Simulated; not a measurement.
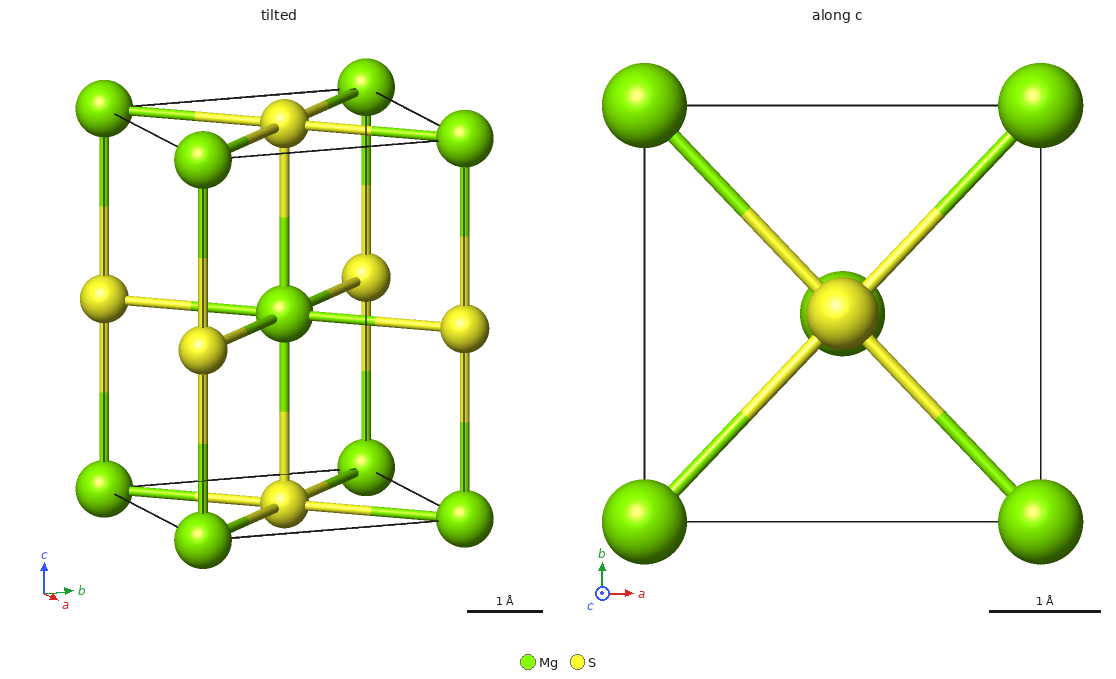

We look at a ball-and-stick model of the crystal slightly off an axis and along the c axis. The conventional unit cell is outlined; an atom on or near a face, edge or corner is repeated at each equivalent position.

MgS, space group Immm (No. 71), a = 3.588 Å, b = 3.770 Å, c = 5.203 Å, α = 90.00°, β = 90.00°, γ = 90.00°. The structure was taken from a structure type filled with these elements by a generator (whether the compound takes this form wasn't checked). The cell was then strained or its atoms displaced on purpose. A calculation with the program used it as input.

This one geometry was computed with an electronic-structure code (DFT, plane waves, PAW) at three levels of theory: HSE06, r2SCAN and PBE. It was relaxed with r2SCAN and then strained.

Which level gives the highest pressure at this volume, and what does that say about its equilibrium volume?

Highest: PBE (1.2 GPa), which points to the largest equilibrium volume. Lowest, with the smallest volume: HSE06 (-0.3 GPa) and r2SCAN (0.1 GPa). Levels within 0.5 GPa of each other can't be told apart.

How does the band gap change with the level of theory?

PBE: a gap of 2.46 eV, indirect; r2SCAN: a gap of 3.11 eV, indirect; HSE06: a gap of 3.46 eV, indirect.

Collect the results in a table.

| level | cutoff (eV) | k-mesh of the run's cell | gap (eV) | pressure (GPa) |
| --- | --- | --- | --- | --- |
| HSE06 | 420 | 6×6×6 | 3.46 | -0.3 |
| r2SCAN | 500 | 8×8×8 | 3.11 | 0.1 |
| PBE | 420 | 8×8×8 | 2.46 | 1.2 |

Gaps are taken on the k-mesh, the band path or extra points of each run.

Wall time of the runs with 2 atoms in the input: PBE single point, 1.9 s; r2SCAN single point, 3.8 s; HSE06 single point, 45 s. They ran on 4 threads (processor not recorded). Launch command: `dft run input.yaml --threads 4 --pin off --max-ram 3686MiB --backend cpu --events-out ev --progress --plain --runs-dir out`. The times give a sense of scale, and aren't a controlled comparison. The program was a development build.
